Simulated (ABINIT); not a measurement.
**Hubbard response calculation of CoO (part 4 of 4)**

The same run, continued: CoO (P4/nmm, 4 atoms in the cell); Kohn-Sham DFT of a periodic cell, LDA-Teter, DFT+U, JTH PAW LDA v2.0, spin-polarised (ABINIT 10.8.3); cutoff 598.65 eV, 4×4×3 k-mesh, fermi-dirac of 0.05 eV, collinear spins. The structure was built on a prototype by a generator; it need not be a known phase.

Geometry of the input (Å; fractional positions):
```
3.1979  0.0000  0.0000
0.0000  3.1979  0.0000
0.0000  0.0000  4.6823
Co 0.0000  0.0000  0.0000
Co 0.5000  0.5000  0.0000
O  0.5000  0.0000  0.2670
O  0.0000  0.5000  0.7330
```

What the program printed, continued:
```
 Real(R)+Recip(G) space primitive vectors, cartesian coordinates (Bohr,Bohr^-1):
 R(1)=  6.0430761  0.0000000  0.0000000  G(1)=  0.1654786  0.0000000  0.0000000
 R(2)=  0.0000000  6.0430761  0.0000000  G(2)=  0.0000000  0.1654786  0.0000000
 R(3)=  0.0000000  0.0000000  8.8482175  G(3)=  0.0000000  0.0000000  0.1130171
 Unit cell volume ucvol=  3.2312601E+02 bohr^3
 Angles (23,13,12)=  9.00000000E+01  9.00000000E+01  9.00000000E+01 degrees

 Coarse grid specifications (used for wave-functions):

 getcut: wavevector=  0.0000  0.0000  0.0000  ngfft=  27  27  40
         ecut(hartree)=     22.000   => boxcut(ratio)=   2.03769

 Fine grid specifications (used for densities):

 getcut: wavevector=  0.0000  0.0000  0.0000  ngfft=  40  40  54
         ecut(hartree)=     44.000   => boxcut(ratio)=   2.04384
--------------------------------------------------------------------------------

-inwffil : will read wavefunctions from disk file runi_DS3_WFK

 ******************************************
 DFT+U Method used: FLL
 ******************************************

================================================================================

--- !BeginCycle
iteration_state: {dtset: 3, }
solver: {iscf: 17, nstep: 120, nline: 4, wfoptalg: 10, }
tolerances: {tolvrs: 1.00E-09, }
...

     iter   Etot(hartree)      deltaE(h)  residm     nres2   difmagsph maxmagsph
 ETOT  1  -324.99229186426    -3.250E+02 4.078E-06 5.216E-02 2.575E+00 2.575E+00
 ETOT  2  -324.99247252112    -1.807E-04 3.885E-04 2.614E-01 7.159E-02 2.579E+00
 ETOT  3  -324.99222365372     2.489E-04 5.380E-04 3.100E-03 5.372E-02 2.557E+00
 ETOT  4  -324.99224313457    -1.948E-05 8.283E-06 5.663E-03 2.078E-03 2.559E+00
 ETOT  5  -324.99223743449     5.700E-06 2.094E-05 4.979E-04 1.011E-02 2.549E+00
 ETOT  6  -324.99223775416    -3.197E-07 1.492E-05 6.394E-05 1.824E-03 2.551E+00
 ETOT  7  -324.99223807654    -3.224E-07 7.015E-06 8.319E-05 1.555E-04 2.551E+00
 ETOT  8  -324.99223808253    -5.990E-09 1.610E-05 8.404E-05 5.154E-06 2.551E+00
 ETOT  9  -324.99223827719    -1.947E-07 6.809E-06 3.383E-04 1.667E-03 2.553E+00
 ETOT 10  -324.99223826407     1.312E-08 7.816E-06 3.585E-04 2.529E-04 2.553E+00
 ETOT 11  -324.99223831971    -5.563E-08 3.711E-06 4.379E-04 3.627E-04 2.553E+00
 ETOT 12  -324.99223824886     7.084E-08 7.665E-06 3.341E-04 2.155E-04 2.553E+00
 ETOT 13  -324.99223830277    -5.390E-08 4.061E-06 4.266E-04 1.388E-04 2.553E+00
 ETOT 14  -324.99223863550    -3.327E-07 7.338E-06 1.022E-03 8.193E-04 2.554E+00
 ETOT 15  -324.99223803198     6.035E-07 2.829E-06 4.116E-06 2.229E-03 2.552E+00
 ETOT 16  -324.99223807498    -4.299E-08 6.453E-06 4.016E-06 1.248E-04 2.551E+00
 ETOT 17  -324.99223807667    -1.697E-09 2.709E-06 2.857E-06 5.206E-05 2.551E+00
 ETOT 18  -324.99223807775    -1.080E-09 6.265E-06 3.444E-07 9.424E-05 2.552E+00
 ETOT 19  -324.99223808161    -3.858E-09 2.606E-06 1.811E-07 1.263E-05 2.552E+00
 ETOT 20  -324.99223808246    -8.497E-10 5.571E-06 2.174E-07 1.347E-05 2.552E+00
 ETOT 21  -324.99223808222     2.386E-10 2.441E-06 7.540E-08 3.062E-05 2.552E+00
 ETOT 22  -324.99223808298    -7.595E-10 4.867E-06 6.004E-08 3.779E-06 2.552E+00
 ETOT 23  -324.99223808441    -1.428E-09 2.959E-06 5.573E-08 6.919E-06 2.552E+00
 ETOT 24  -324.99223808453    -1.211E-10 6.272E-06 3.440E-08 4.745E-06 2.552E+00
 ETOT 25  -324.99223808473    -1.939E-10 2.912E-06 3.475E-08 4.675E-06 2.552E+00
 ETOT 26  -324.99223808588    -1.154E-09 5.957E-06 5.437E-08 7.174E-06 2.552E+00
 ETOT 27  -324.99223808633    -4.513E-10 3.201E-06 5.913E-08 4.762E-06 2.552E+00
 ETOT 28  -324.99223808756    -1.234E-09 5.581E-06 6.723E-08 7.486E-06 2.552E+00
 ETOT 29  -324.99223808780    -2.400E-10 3.322E-06 2.928E-08 8.615E-06 2.552E+00
 ETOT 30  -324.99223808827    -4.644E-10 5.235E-06 7.866E-09 4.077E-06 2.552E+00
 ETOT 31  -324.99223808833    -5.866E-11 3.191E-06 5.813E-09 1.652E-06 2.552E+00
 ETOT 32  -324.99223808837    -4.337E-11 4.887E-06 3.813E-09 4.623E-06 2.552E+00
 ETOT 33  -324.99223808838    -6.594E-12 3.071E-06 2.794E-09 3.103E-06 2.552E+00
 ETOT 34  -324.99223808840    -2.080E-11 4.645E-06 9.417E-10 1.603E-06 2.552E+00

 At SCF step   34       nres2   =  9.42E-10 < tolvrs=  1.00E-09 =>converged.

 Cartesian components of stress tensor (hartree/bohr^3)
  sigma(1 1)= -2.71484338E-04  sigma(3 2)= -9.82543439E-11
  sigma(2 2)= -2.71482977E-04  sigma(3 1)=  2.53977648E-10
  sigma(3 3)=  7.03913729E-04  sigma(2 1)= -5.70179296E-11

--- !ResultsGS
iteration_state: {dtset: 3, }
comment   : Summary of ground state results
lattice_vectors:
- [  6.0430761,   0.0000000,   0.0000000, ]
- [  0.0000000,   6.0430761,   0.0000000, ]
- [  0.0000000,   0.0000000,   8.8482175, ]
lattice_lengths: [   6.04308,    6.04308,    8.84822, ]
lattice_angles: [ 90.000,  90.000,  90.000, ] # degrees, (23, 13, 12)
lattice_volume:   3.2312601E+02
convergence: {deltae: -2.080E-11, res2:  9.417E-10, residm:  4.645E-06, diffor: null, }
etotal    :  -3.24992238E+02
entropy   :   0.00000000E+00
fermie    :   2.15855789E-01
cartesian_stress_tensor: # hartree/bohr^3
- [ -2.71484338E-04,  -5.70179296E-11,   2.53977648E-10, ]
- [ -5.70179296E-11,  -2.71482977E-04,  -9.82543439E-11, ]
- [  2.53977648E-10,  -9.82543439E-11,   7.03913729E-04, ]
pressure_GPa:  -1.5784E+00
xred      :
- [  0.0000E+00,   0.0000E+00,   0.0000E+00, Co]
- [  5.0000E-01,   5.0000E-01,   0.0000E+00, Co]
- [  5.0000E-01,   0.0000E+00,   2.6700E-01,  O]
- [  0.0000E+00,   5.0000E-01,   7.3300E-01,  O]
cartesian_forces: # hartree/bohr
- [ -1.70298061E-07,   4.31856217E-08,  -8.47578551E-08, ]
- [  1.64078550E-07,   3.58586114E-08,   9.62577160E-08, ]
- [ -7.16509009E-08,  -3.61447837E-08,  -3.89711799E-02, ]
- [  7.78704128E-08,  -4.28994494E-08,   3.89711684E-02, ]
force_length_stats: {min:   1.93579850E-07, max:   3.89711799E-02, mean:   1.94856843E-02, }
...

 Integrated electronic and magnetization densities in atomic spheres:
 ------------------------------------------------------------------------------------------------------------
 Radius=ratsph(iatom), smearing ratsm=  0.0000. Diff(up-dn)=approximate z local magnetic moment.
    Atom    Radius    up_density   dn_density  Total(up+dn)  Diff(up-dn)
    1 Co   2.10903     9.040128     6.488573     15.528702     2.551555
    2 Co   2.10903     9.037930     6.500896     15.538826     2.537034
    3  O   1.41465     2.414965     2.013299      4.428263     0.401666
    4  O   1.41465     2.414965     2.013299      4.428263     0.401666
 ------------------------------------------------------------------------------------------------------------
  Sum:                22.907988    17.016067     39.924054     5.891921
 Total magnetization (from the atomic spheres):                5.891921
 Total magnetization (exact up - dn):                          5.999908

 ---------- DFT+U DATA ---------------------------------------------------

 ====== For Atom     1, occupations for correlated orbitals. lpawu =   2

 Atom   1. Occ. for lpawu and for spin  1 =   4.69304
 Atom   1. Occ. for lpawu and for spin  2 =   2.12585
 => On atom   1,  local Mag. for lpawu is       -2.567189

 == Occupation matrix for correlated orbitals:

 Occupation matrix for spin  1
     0.92912   -0.00000   -0.00000    0.00000    0.00000
    -0.00000    0.94356    0.00000   -0.00000   -0.00000
    -0.00000    0.00000    0.93556    0.00000    0.00000
     0.00000   -0.00000    0.00000    0.94356   -0.00000
     0.00000   -0.00000    0.00000   -0.00000    0.94122

 Occupation matrix for spin  2
     0.56682    0.00000    0.00000    0.00000   -0.00000
     0.00000    0.26642    0.00000    0.00000    0.00000
     0.00000    0.00000    0.78987   -0.00000   -0.00000
     0.00000    0.00000   -0.00000    0.26642    0.00000
    -0.00000    0.00000   -0.00000    0.00000    0.23631

 ====== For Atom     2, occupations for correlated orbitals. lpawu =   2

 Atom   2. Occ. for lpawu and for spin  1 =   4.69409
 Atom   2. Occ. for lpawu and for spin  2 =   2.13988
 => On atom   2,  local Mag. for lpawu is       -2.554203

 == Occupation matrix for correlated orbitals:

 Occupation matrix for spin  1
     0.92919   -0.00000    0.00000   -0.00000    0.00000
    -0.00000    0.94385   -0.00000   -0.00000    0.00000
     0.00000   -0.00000    0.93577    0.00000    0.00000
    -0.00000   -0.00000    0.00000    0.94385   -0.00000
     0.00000    0.00000    0.00000   -0.00000    0.94143

 Occupation matrix for spin  2
     0.57055    0.00000   -0.00000   -0.00000   -0.00000
     0.00000    0.26793    0.00000   -0.00000    0.00000
    -0.00000    0.00000    0.79193   -0.00000   -0.00000
    -0.00000   -0.00000   -0.00000    0.26793    0.00000
    -0.00000    0.00000   -0.00000    0.00000    0.24155

 ---------- calculate U, (J) start ----------

 All pawujat  ok and equal to   1
 macro_uj=1 and nspden=2: standard determination of Hubbard U-parameter

*********************************************************************
************************  Linear Response U  ************************

 Info printed for perturbed atom:    1

  Perturbations           Occupations
 --------------- -----------------------------
    alpha [eV]     Unscreened      Screened
 --------------- -----------------------------
   0.0000000000   6.8320248960   6.8320248960
   0.1000000000   6.8129393695   6.8188870693

                    Scalar response functions:
                    Chi0 [eV^-1]:     -0.42412
                    Chi [eV^-1]:      -0.13138

 The scalar U from the two-point regression scheme is   5.25380 eV.
*********************************************************************
*********************************************************************
Note: For more reliable linear regressions of the response
matrices, it is advised that you have more than two points.
See the LRUJ protocol for more information.

 URES      ii    nat       r_max    U(J)[eV]   U_ASA[eV]   U_inf[eV]
 URES       1      2     4.27310     2.76396     2.29147     2.07575
 URES       2     16    12.30160     4.83756     4.01058     3.63304
 URES       3     54    15.57640     5.04452     4.18216     3.78847
 URES       4    128    24.60310     5.09090     4.22061     3.82329
 URES       5    250    27.74250     5.10707     4.23402     3.83544

 ---------- calculate U, (J) end --------------

================================================================================

 ----iterations are completed or convergence reached----

 Mean square residual over all n,k,spin=   29.323E-09; max=  46.448E-07
 reduced coordinates (array xred) for    4 atoms
       0.000000000000      0.000000000000      0.000000000000
       0.500000000000      0.500000000000      0.000000000000
       0.500000000000      0.000000000000      0.267000000000
       0.000000000000      0.500000000000      0.733000000000
 rms dE/dt=  1.4077E-01; max dE/dt=  3.4483E-01; dE/dt below (all hartree)
    1       0.000000999960     -0.000000176862      0.000000777152
    2      -0.000001020703     -0.000000132584     -0.000000824513
    3       0.000000403828      0.000000302538      0.344825503155
    4      -0.000000499741      0.000000343357     -0.344825347009

 cartesian coordinates (angstrom) at end:
    1      0.00000000000000     0.00000000000000     0.00000000000000
    2      1.59892907000000     1.59892907000000     0.00000000000000
    3      1.59892907000000     0.00000000000000     1.25016743835000
    4      0.00000000000000     1.59892907000000     3.43210761165000

 cartesian forces (hartree/bohr) at end:
    1     -0.00000017029806     0.00000004318562    -0.00000008475786
    2      0.00000016407855     0.00000003585861     0.00000009625772
    3     -0.00000007165090    -0.00000003614478    -0.03897117993793
    4      0.00000007787041    -0.00000004289945     0.03897116843807
 frms,max,avg= 1.5909915E-02 3.8971180E-02   4.826E-09 -1.392E-08 -3.074E-09 h/b

 cartesian forces (eV/Angstrom) at end:
    1     -0.00000875707841     0.00000222069395    -0.00000435842415
    2      0.00000843725825     0.00000184392394     0.00000494977077
    3     -0.00000368443746    -0.00000185863951    -2.00397864575909
    4      0.00000400425762    -0.00000220597838     2.00397805441246
 frms,max,avg= 8.1812074E-01 2.0039786E+00   2.482E-07 -7.157E-07 -1.581E-07 e/A
 length scales=  1.889726125908  1.889726125908  1.889726125908 bohr
              =  1.000000000000  1.000000000000  1.000000000000 angstroms
 Fermi (or HOMO) energy (hartree) =   0.21586   Average Vxc (hartree)=  -0.39951
 Magnetization (Bohr magneton)=  5.99997062E+00
 Total spin up =  2.59999853E+01   Total spin down =  2.00000147E+01
 Eigenvalues (hartree) for nkpt=  26  k points, SPIN UP:
 kpt#   1, nband= 29, wtk=  0.02083, kpt=  0.0000  0.0000  0.0000 (reduced coord)
  -3.32653   -3.32024   -2.00518   -2.00518   -1.99012   -1.99012   -1.97208   -1.96666
  -0.46759   -0.44176   -0.06393   -0.05215   -0.04386   -0.03174   -0.03174    0.03815
   0.03815    0.07841    0.09626    0.11440    0.12769    0.13119    0.13119    0.17975
   0.20078    0.20078    0.24186    0.43424    0.61401
      occupation numbers for kpt#   1
   1.00000    1.00000    1.00000    1.00000    1.00000    1.00000    1.00000    1.00000
   1.00000    1.00000    1.00000    1.00000    1.00000    1.00000    1.00000    1.00000
   1.00000    1.00000    1.00000    1.00000    1.00000    1.00000    1.00000    1.00000
   0.99973    0.99973    0.00000    0.00000    0.00000
 prteigrs : prtvol=0 or 1, do not print more k-points.

 Eigenvalues (hartree) for nkpt=  26  k points, SPIN DOWN:
 kpt#   1, nband= 29, wtk=  0.02083, kpt=  0.0000  0.0000  0.0000 (reduced coord)
  -3.21521   -3.20907   -1.89536   -1.89536   -1.87901   -1.87901   -1.87053   -1.86518
  -0.44067   -0.40960   -0.00946    0.05538    0.07877    0.07962    0.07962    0.11121
   0.11121    0.18068    0.18974    0.24104    0.26171    0.27650    0.28970    0.28970
   0.29304    0.31293    0.31293    0.47716    0.64033
      occupation numbers for kpt#   1
   1.00000    1.00000    1.00000    1.00000    1.00000    1.00000    1.00000    1.00000
   1.00000    1.00000    1.00000    1.00000    1.00000    1.00000    1.00000    1.00000
   1.00000    1.00000    1.00000    0.00000    0.00000    0.00000    0.00000    0.00000
   0.00000    0.00000    0.00000    0.00000    0.00000
 prteigrs : prtvol=0 or 1, do not print more k-points.

--- !EnergyTerms
iteration_state     : {dtset: 3, }
comment             : Components of total free energy in Hartree
kinetic             :  3.84315418871257E+01
hartree             :  1.29872026068192E+02
xc                  : -1.19133135899459E+01
Ewald energy        : -1.59131711457793E+02
psp_core            :  5.45066387090904E+00
local_psp           : -3.80585816649976E+02
PAW spherical_terms :  5.28598350641117E+01
internal            : -3.25016774807376E+02
'-kT*entropy'       : -5.18224424873688E-04
total_energy        : -3.25017293031800E+02
total_energy_eV     : -8.84417109731151E+03
...

--- !EnergyTermsDC
iteration_state     : {dtset: 3, }
comment             : '"Double-counting" decomposition of free energy'
band_energy         : -3.59579833491553E+01
Ewald energy        : -1.59131711457793E+02
psp_core            :  5.45066387090904E+00
xc_dc               : -1.26183253070196E+02
PAW spherical_terms : -9.16943585773909E+00
internal            : -3.24991719863974E+02
'-kT*entropy'       : -5.18224424873688E-04
total_energy_dc     : -3.24992238088398E+02
total_energy_dc_eV  : -8.84348931756923E+03
...

--- !EnergyTermsWithPAWCore
iteration_state     : {dtset: 3, }
comment             : 'Components of total free energy, including PAW core contributions'
Total energy        : -2.93152413580115E+03
Total energy DC     : -2.93149908085775E+03
Total energy (eV)   : -7.97708355487008E+04
Total energy DC (eV): -7.97701537689585E+04
...

 Cartesian components of stress tensor (hartree/bohr^3)
  sigma(1 1)= -2.71484338E-04  sigma(3 2)= -9.82543439E-11
  sigma(2 2)= -2.71482977E-04  sigma(3 1)=  2.53977648E-10
  sigma(3 3)=  7.03913729E-04  sigma(2 1)= -5.70179296E-11

-Cartesian components of stress tensor (GPa)         [Pressure= -1.5784E+00 GPa]
- sigma(1 1)= -7.98734499E+00  sigma(3 2)= -2.89074260E-06
- sigma(2 2)= -7.98730493E+00  sigma(3 1)=  7.47228037E-06
- sigma(3 3)=  2.07098569E+01  sigma(2 1)= -1.67752541E-06

== END DATASET(S) ==============================================================
================================================================================

 -outvars: echo values of variables after computation  --------
            acell      1.8897261259E+00  1.8897261259E+00  1.8897261259E+00 Bohr
           etotal1    -3.2504245255E+02
           etotal2    -3.2500477360E+02
           etotal3    -3.2499223809E+02
            fcart1    -2.2042444413E-08  1.3651562329E-08  1.3972914919E-08
                       1.7063569559E-08 -1.8801942353E-08  2.1148727507E-09
                       6.6740363857E-09  1.8329580082E-09 -3.9287471966E-02
                      -1.6951615319E-09  3.3174220166E-09  3.9287455879E-02
            fcart2     1.7149781834E-07 -5.4582880123E-08 -8.7109722173E-08
                      -1.7978147610E-07  6.1942318865E-08  9.7962590356E-08
                      -1.0637888123E-07 -3.5290452059E-08 -3.9052097060E-02
                       1.1466253899E-07  2.7931013316E-08  3.9052086207E-02
            fcart3    -1.7029806140E-07  4.3185621685E-08 -8.4757855143E-08
                       1.6407854954E-07  3.5858611422E-08  9.6257715991E-08
                      -7.1650900907E-08 -3.6144783679E-08 -3.8971179938E-02
                       7.7870412767E-08 -4.2899449428E-08  3.8971168438E-02
            rprim      3.1978581400E+00  0.0000000000E+00  0.0000000000E+00
                       0.0000000000E+00  3.1978581400E+00  0.0000000000E+00
                       0.0000000000E+00  0.0000000000E+00  4.6822750500E+00
           strten1    -2.6230460519E-04 -2.6230470597E-04  7.0898724170E-04
                       9.3306676093E-12 -1.0391519513E-11 -1.1477562956E-11
           strten2    -2.6927828532E-04 -2.6927668954E-04  7.0517446252E-04
                      -1.6946007756E-11  1.1142094118E-11 -6.8068102552E-11
           strten3    -2.7148433808E-04 -2.7148297652E-04  7.0391372932E-04
                      -9.8254343868E-11  2.5397764769E-10 -5.7017929643E-11
           xangst      0.0000000000E+00  0.0000000000E+00  0.0000000000E+00
                       1.5989290700E+00  1.5989290700E+00  0.0000000000E+00
                       1.5989290700E+00  0.0000000000E+00  1.2501674383E+00
                       0.0000000000E+00  1.5989290700E+00  3.4321076117E+00
             xred      0.0000000000E+00  0.0000000000E+00  0.0000000000E+00
                       5.0000000000E-01  5.0000000000E-01  0.0000000000E+00
                       5.0000000000E-01  0.0000000000E+00  2.6700000000E-01
                       0.0000000000E+00  5.0000000000E-01  7.3300000000E-01
 Calculation completed.
```

File lruj.log:
```
.Version 10.8.3 of LRUJ
--------------------------------------------------------|---------------------------------------
 Linear:        -0.4245136    -0.1313661     5.2566745  |    0.0000182    0.0000009    0.0001134
 Quadratic:     -0.4244894    -0.1313671     5.2564827  |    0.0000054    0.0000005    0.0000432
*************************************************************************************************
*************************************************************************************************
```

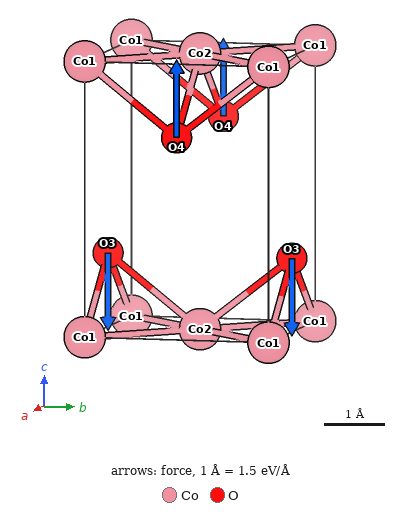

Forces on the atoms as blue arrows (ball-and-stick view of the cell of the calculation, seen slightly off an axis; atoms are numbered from 1 in the order of the input). The largest act on O3, O4 (2.01 eV/Å). 

Results in brief:

```csv
quantity,value
outcome,converged
space group (tolerance 0.01 Å),P4/nmm (129)
electrons treated,46
free energy,−8844.1719 eV
Fermi energy of the self-consistent step,5.855 eV
gap on the k-point mesh,none (metallic)
net moment of the cell,6.00 μB
pressure,−1.69 GPa
largest force (length of the vector),2.012 eV/Å
wall time,12 min
peak memory,0.14 GiB
```

Notes:

Points of doubt noted for this run: cell small for linear response; cutoff too low for stress. The k-point mesh may be coarse for a cell of this size, so the results may not be converged.

Hardware used: one thread of Arm Neoverse V1. The host was shared with other jobs.
